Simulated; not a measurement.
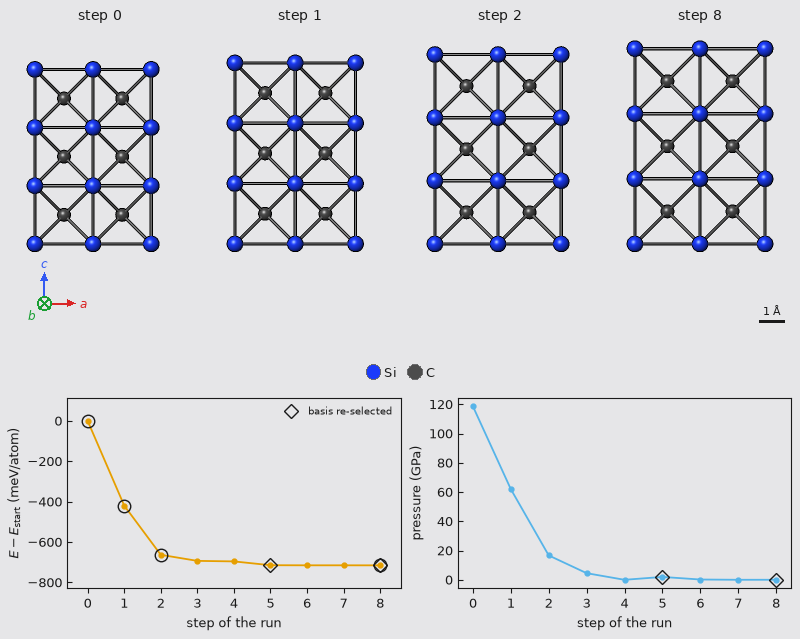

Frames of a relaxation of solid SiC (built on the CsCl type), marked on the history of the run. A ball-and-stick model of the cell of the calculation, repeated 2 × 1 × 3 with one cell outlined, seen along the b axis.

All numbers below come from an electronic-structure code, DFT, PBE, plane waves, PAW.

Input
```yaml
crystal:
  lattice:
    - [2.3636662286, 0.0, 0.0]
    - [0.0, 2.3636662286, 0.0]
    - [0.0, 0.0, 2.3636662286]
  atoms:
    - { symbol: Si, position: [0.0, 0.0, 0.0] }
    - { symbol: C, position: [0.5, 0.5, 0.5] }
kpoints:
  mp_grid: { grid: [10, 10, 10] }
hamiltonian:
  xc: pbe
scf:
  occupations: { method: fermi_dirac, width: 0.02 }
relax:
  f_tol: 0.005
  cell: {}
```

Launched with:
```bash
dft run input.yaml --threads 2 --pin off --max-ram 2211MiB --backend cpu --events-out ev --progress --plain --runs-dir out
```

What happens along the run?

The atoms keep their places relative to the cell (all moves are under 0.005 Å). Cell: a = b = c 2.364 → 2.644 Å (+11.9 %). Volume +40.0 %. Near-neighbour distances that change, for instance: Si1–Si1 2.364 → 2.644 Å, Si1–C2 2.047 → 2.290 Å. The space group stays Pm-3m (No. 221). Over 6 accepted moves (8 points after the start) the energy falls by 715 meV per atom. All forces vanish by symmetry, so only the cell relaxes. Pressure: 118.55 GPa at the start and 0.02 GPa at the end. The SCF was repeated twice at an unchanged geometry on a basis and grid sized afresh for the cell, which shifted the energy by 18.8 meV per atom at most. Energy changes below include the shifts from bases selected anew. From step 0 to 1: volume +11.6 %, energy −419 meV per atom. From step 1 to 2: volume +14.5 %, energy −244 meV per atom. From step 2 to 8: volume +9.6 %, energy −52.2 meV per atom.

| step | E − E(0), meV/atom | pressure, GPa | volume, Å³/atom | note |
| --- | --- | --- | --- | --- |
| 0 | 0.00 | 118.55 | 6.603 |  |
| 1 | -419.38 | 61.95 | 7.369 |  |
| 2 | -663.06 | 16.65 | 8.437 |  |
| 3 | -693.10 | 4.52 | 8.910 |  |
| 4 | -695.73 | -0.01 | 9.131 |  |
| 5 | -714.56 | 1.95 | 9.131 | same geometry, new basis |
| 6 | -715.07 | 0.18 | 9.235 |  |
| 7 | -715.06 | 0.00 | 9.246 |  |
| 8 | -715.27 | 0.02 | 9.246 | same geometry, new basis |

Cost: the PBE relaxation behind this (2 atoms in its input) needed 3.9 s of wall time on 2 threads (processor not recorded). The program was a development build.
